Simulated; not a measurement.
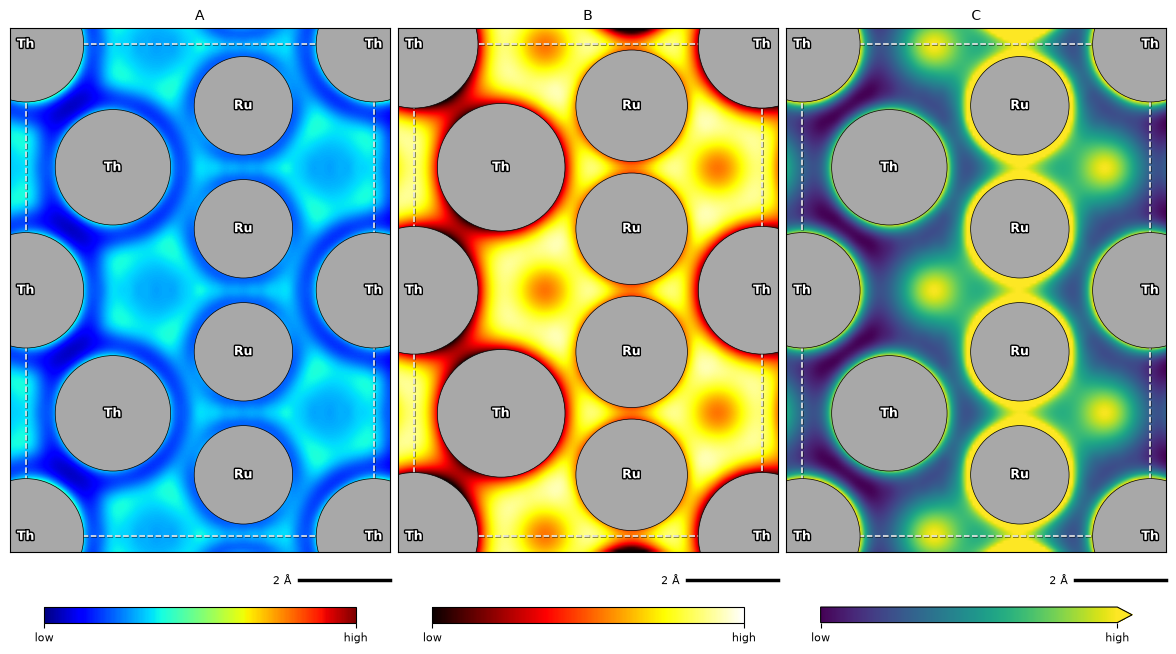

ThRu$_{2}$: 3 fields on the (101) plane of the conventional cell, with unlabelled colour scales. Grey discs cover the atomic cores.

Space group Fd-3m; a generated structure, not necessarily the stable one; built by placing these elements on a known structure type; computed without spin polarisation.

These are results of DFT r2SCAN, scalar-relativistic, plane waves, PAW, not measurements.

```cif
data_structure
_symmetry_space_group_name_H-M 'P 1'
_symmetry_Int_Tables_number 1
_cell_length_a 7.6338
_cell_length_b 7.6338
_cell_length_c 7.6338
_cell_angle_alpha 90.000
_cell_angle_beta 90.000
_cell_angle_gamma 90.000
_cell_volume 444.86
loop_
_atom_site_label
_atom_site_type_symbol
_atom_site_fract_x
_atom_site_fract_y
_atom_site_fract_z
_atom_site_occupancy
Th1 Th 0.25000 0.75000 0.75000 1
Th2 Th 0.75000 0.25000 0.75000 1
Th3 Th 0.75000 0.75000 0.25000 1
Th4 Th 0.25000 0.25000 0.25000 1
Th5 Th 0.00000 0.50000 0.50000 1
Th6 Th 0.50000 0.00000 0.50000 1
Th7 Th 0.50000 0.50000 0.00000 1
Th8 Th 0.00000 0.00000 0.00000 1
Ru1 Ru 0.62500 0.12500 0.12500 1
Ru2 Ru 0.12500 0.62500 0.12500 1
Ru3 Ru 0.12500 0.12500 0.62500 1
Ru4 Ru 0.62500 0.62500 0.62500 1
Ru5 Ru 0.62500 0.37500 0.37500 1
Ru6 Ru 0.12500 0.87500 0.37500 1
Ru7 Ru 0.12500 0.37500 0.87500 1
Ru8 Ru 0.62500 0.87500 0.87500 1
Ru9 Ru 0.87500 0.12500 0.37500 1
Ru10 Ru 0.37500 0.62500 0.37500 1
Ru11 Ru 0.37500 0.12500 0.87500 1
Ru12 Ru 0.87500 0.62500 0.87500 1
Ru13 Ru 0.87500 0.37500 0.12500 1
Ru14 Ru 0.37500 0.87500 0.12500 1
Ru15 Ru 0.37500 0.37500 0.62500 1
Ru16 Ru 0.87500 0.87500 0.62500 1
```

Which field does each panel show? The fields are: electron localisation function, electrostatic potential energy of an electron and valence pseudo-density.

Panel A: electron localisation function. Panel B: electrostatic potential energy of an electron (low next to the atoms, rising into the space between them). Panel C: valence pseudo-density. From the grid: Ru–Ru (2.70 Å): ρ is about 0.38 e/Å³ halfway; the ELF is about 0.30 at the midpoint (no localised pair shows between them). Th–Ru (3.16 Å): ρ at the midpoint is about 0.23 e/Å³; the ELF is about 0.20 at the midpoint; no shared electron pair shows on this line.

The r2SCAN single point behind this (24 atoms in its input) took 22 s of wall time on 8 threads of Arm Neoverse N1, with a peak memory of 2.7 GiB. Command: `dft run input.yaml --threads 8 --pin off --max-ram 14336MiB --backend cpu --events-out ev --progress --plain --runs-dir out`. The host was shared, and the program was a development build.
